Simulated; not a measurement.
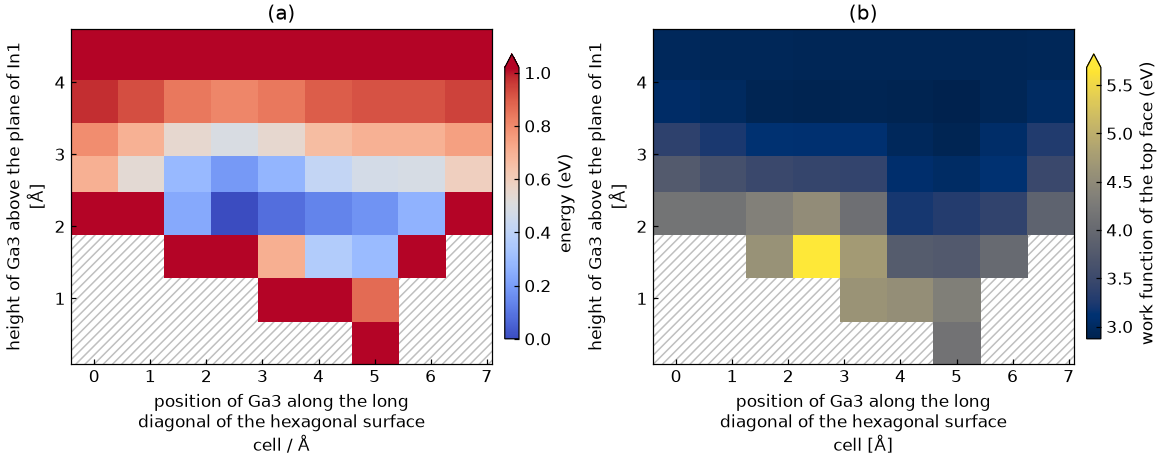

Ga on a two-dimensional sheet of InAs of the honeycomb type (2 atoms of substrate and one adsorbate in a 1 × 1 cell). Ga is moved along a line over the surface and along the normal, above a rigid substrate. First axis: position of Ga3 along the long diagonal of the hexagonal surface cell, from above In1. Second axis: height of Ga3 above the plane of In1. The scan uses a 9 × 8 grid. At 17 points there is no value (left out of the scan, as a rule where atoms come close). Points are written as (first, second). Energies are in eV, from the lowest grid point. These are results of DFT PBE+D3(BJ), scalar-relativistic, plane waves, PAW, not measurements. Settings: cutoff 420 eV, k-mesh 6×6×1, gaussian smearing 0.05 eV, spin-polarised.

Panel (a) is the energy; panel (b) is the computed work function of the top face, in eV.

Drawn: one coloured cell a grid point, one colour for all values above the top of the scale, hatched blanks where no value was computed.

Question: How does the work function of the top face vary over the map, and what is it at the lowest grid point?

Answer: Leaving out the highest fifth of the energies, it runs from 2.87 eV at (5.01 Å, 3.69 Å) to 5.68 eV at (2.50 Å, 1.59 Å) [nearest 1 As at 2.26 Å]. At the lowest grid point, (2.50 Å, 2.19 Å) [nearest 1 As at 2.86 Å], it is 4.53 eV.

```
second ↓, first →  0.00  0.83  1.67  2.50  3.34  4.17  5.01  5.84  6.67
             4.39  2.97  2.95  2.94  2.94  2.94  2.94  2.93  2.94  2.95
             3.69  3.03  2.99  2.92  2.90  2.91  2.90  2.87  2.93  3.01
             3.19  3.38  3.23  3.12  3.09  3.10  2.97  2.91  3.04  3.27
             2.79  3.76  3.60  3.48  3.43  3.42  3.06  3.02  3.12  3.48
             2.19  4.16  4.16  4.35  4.53  4.09  3.21  3.29  3.39  3.90
             1.59     –     –  4.60  5.68  4.72  3.79  3.74  4.01     –
             0.99     –     –     –     –  4.63  4.55  4.33     –     –
             0.39     –     –     –     –     –     –  4.14     –     –
```

PAW datasets: the set soft_1.

The run behind this (3 atoms in its input) needed 27 min of wall time on one thread of Arm Neoverse V2. Launch command: `dft run input.yaml --threads 1 --pin off --max-ram 3072MiB --backend cpu --events-out ev --progress --plain --runs-dir out`. The host was shared with other jobs. The program was a development build.
